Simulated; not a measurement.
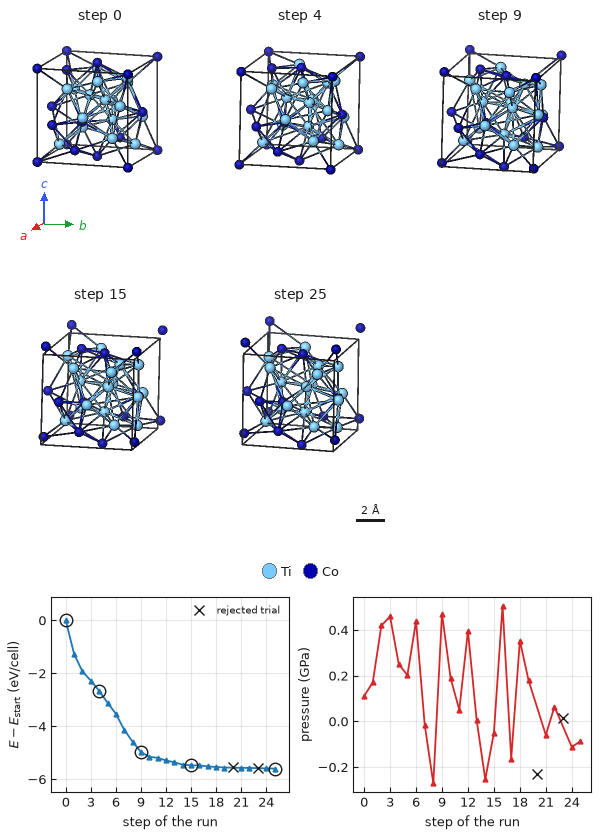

Frames of a relaxation of crystalline Ti$_{2}$Co (a generated structure, set up in P1) (coarse preliminary run), marked on the history of the run. A ball-and-stick model of the cell of the calculation, seen slightly off an axis.

Case: Co and Ti exchanged on 5 pairs of sites drawn at random in a supercell of the crystal.

Computed with DFT PBEsol, scalar-relativistic, plane waves, PAW. Set-up: plane-wave cutoff 420 eV; k-point mesh 2 × 2 × 2; occupations gaussian; smearing width 0.1 eV; mesh shifted by (0.5, 0.5, 0.5); collinear spin; cell and atoms relaxed; force threshold 0.04 eV/Å; at most 50 steps.

Describe the path.

Answer. The run was cut off at its time limit before the relaxation converged, so the last structure is only a point on the way. Over 23 accepted moves (25 points after the start) the energy falls by 5.595 eV per cell of the calculation. Largest force component: 2.1 eV/Å at the start, 0.051 eV/Å at the end. The pressure goes from 0.11 to −0.09 GPa. The line search rejected the trial steps at points 20, 23 of the run, counted from 0. The largest moves relative to the cell, 1.43 Å, are those of Ti atoms. Largest moves by element: Ti 1.43 Å, Co 1.20 Å. The volume changes by +0.5 %, with a 6.979 → 7.162 Å (+2.6 %), b 6.979 → 7.150 Å (+2.4 %), c 6.979 → 6.739 Å (−3.4 %), α 90.0° → 89.9°, β 90.0° → 93.7°, γ 90.0° → 82.8°. Among the contacts that change: Co–Ti 4.956 → 2.893 Å, Ti–Ti 4.959 → 2.926 Å, Ti–Ti 2.898 → 4.742 Å, Co–Ti 2.822 → 4.634 Å. New near contacts form, among them: Co–Ti (4.26 → 2.72 Å), Ti–Ti (4.25 → 3.11 Å), Ti–Ti (4.26 → 2.58 Å), Ti–Ti (4.26 → 2.67 Å). Near contacts open, among them: Co–Ti (2.47 → 3.93 Å), Co–Ti (2.82 → 4.63 Å), Co–Ti (2.88 → 4.24 Å), Co–Ti (2.89 → 4.41 Å). The space group stays P1 (No. 1). The program noted that the starting moments weren't kept. From step 0 to 4: a Ti atom moves most (0.63 Å), volume +1.1 %, energy −2.659 eV per cell of the calculation. From step 4 to 9: a Co atom moves most (0.78 Å), volume −0.5 %, energy −2.309 eV per cell of the calculation. From step 9 to 15: a Co atom moves most (0.47 Å), volume −0.2 %, energy −0.502 eV per cell of the calculation. From step 15 to 25: a Ti atom moves most (0.53 Å), volume +0.1 %, energy −0.124 eV per cell of the calculation.

```json
{"step": "0", "E − E(0), meV/atom": "0.00", "largest force component, eV/Å": "2.1119", "pressure, GPa": "0.11", "volume, Å³/atom": "14.164", "note": ""}
{"step": "1", "E − E(0), meV/atom": "-52.97", "largest force component, eV/Å": "0.7749", "pressure, GPa": "0.17", "volume, Å³/atom": "14.165", "note": ""}
{"step": "2", "E − E(0), meV/atom": "-80.28", "largest force component, eV/Å": "0.3960", "pressure, GPa": "0.42", "volume, Å³/atom": "14.209", "note": ""}
{"step": "3", "E − E(0), meV/atom": "-94.70", "largest force component, eV/Å": "0.4209", "pressure, GPa": "0.46", "volume, Å³/atom": "14.252", "note": ""}
{"step": "4", "E − E(0), meV/atom": "-110.80", "largest force component, eV/Å": "0.4041", "pressure, GPa": "0.25", "volume, Å³/atom": "14.316", "note": ""}
{"step": "5", "E − E(0), meV/atom": "-129.45", "largest force component, eV/Å": "0.6502", "pressure, GPa": "0.20", "volume, Å³/atom": "14.362", "note": ""}
{"step": "6", "E − E(0), meV/atom": "-146.85", "largest force component, eV/Å": "0.6168", "pressure, GPa": "0.44", "volume, Å³/atom": "14.367", "note": ""}
{"step": "7", "E − E(0), meV/atom": "-172.07", "largest force component, eV/Å": "0.7330", "pressure, GPa": "-0.01", "volume, Å³/atom": "14.383", "note": ""}
{"step": "8", "E − E(0), meV/atom": "-190.78", "largest force component, eV/Å": "0.8209", "pressure, GPa": "-0.27", "volume, Å³/atom": "14.368", "note": ""}
{"step": "9", "E − E(0), meV/atom": "-207.01", "largest force component, eV/Å": "0.3551", "pressure, GPa": "0.47", "volume, Å³/atom": "14.246", "note": ""}
{"step": "10", "E − E(0), meV/atom": "-214.43", "largest force component, eV/Å": "0.2160", "pressure, GPa": "0.19", "volume, Å³/atom": "14.228", "note": ""}
{"step": "11", "E − E(0), meV/atom": "-216.12", "largest force component, eV/Å": "0.3527", "pressure, GPa": "0.05", "volume, Å³/atom": "14.249", "note": ""}
{"step": "12", "E − E(0), meV/atom": "-220.25", "largest force component, eV/Å": "0.3255", "pressure, GPa": "0.40", "volume, Å³/atom": "14.211", "note": ""}
{"step": "13", "E − E(0), meV/atom": "-223.19", "largest force component, eV/Å": "0.2865", "pressure, GPa": "0.01", "volume, Å³/atom": "14.238", "note": ""}
{"step": "14", "E − E(0), meV/atom": "-226.97", "largest force component, eV/Å": "0.3250", "pressure, GPa": "-0.25", "volume, Å³/atom": "14.236", "note": ""}
{"step": "15", "E − E(0), meV/atom": "-227.92", "largest force component, eV/Å": "0.1506", "pressure, GPa": "-0.05", "volume, Å³/atom": "14.214", "note": ""}
{"step": "16", "E − E(0), meV/atom": "-228.08", "largest force component, eV/Å": "0.2287", "pressure, GPa": "0.51", "volume, Å³/atom": "14.166", "note": ""}
{"step": "17", "E − E(0), meV/atom": "-229.66", "largest force component, eV/Å": "0.0722", "pressure, GPa": "-0.16", "volume, Å³/atom": "14.217", "note": ""}
{"step": "18", "E − E(0), meV/atom": "-230.54", "largest force component, eV/Å": "0.1650", "pressure, GPa": "0.35", "volume, Å³/atom": "14.187", "note": ""}
{"step": "19", "E − E(0), meV/atom": "-231.36", "largest force component, eV/Å": "0.0763", "pressure, GPa": "0.18", "volume, Å³/atom": "14.198", "note": ""}
{"step": "20", "E − E(0), meV/atom": "-230.28", "largest force component, eV/Å": "0.2210", "pressure, GPa": "-0.23", "volume, Å³/atom": "14.239", "note": "rejected"}
{"step": "21", "E − E(0), meV/atom": "-231.92", "largest force component, eV/Å": "0.0587", "pressure, GPa": "-0.06", "volume, Å³/atom": "14.221", "note": ""}
{"step": "22", "E − E(0), meV/atom": "-231.98", "largest force component, eV/Å": "0.1248", "pressure, GPa": "0.06", "volume, Å³/atom": "14.226", "note": ""}
{"step": "23", "E − E(0), meV/atom": "-231.94", "largest force component, eV/Å": "0.2578", "pressure, GPa": "0.02", "volume, Å³/atom": "14.219", "note": "rejected"}
{"step": "24", "E − E(0), meV/atom": "-232.72", "largest force component, eV/Å": "0.0543", "pressure, GPa": "-0.11", "volume, Å³/atom": "14.234", "note": ""}
{"step": "25", "E − E(0), meV/atom": "-233.11", "largest force component, eV/Å": "0.0510", "pressure, GPa": "-0.09", "volume, Å³/atom": "14.233", "note": ""}
```

Limits of the set-up: the k-point mesh may be coarse for a cell with partly filled bands.

The PBEsol cell relaxation behind this (24 atoms in its input) was stopped at its time limit after 12 min of wall time on 4 threads of AMD EPYC 9R45 (Zen 5), with a peak memory of 1.8 GiB. Launch command: `dft run input.yaml --threads 4 --pin off --max-ram 9216MiB --backend cpu --events-out ev --progress --plain --runs-dir out`. The host was shared with other jobs. The program was a development build.
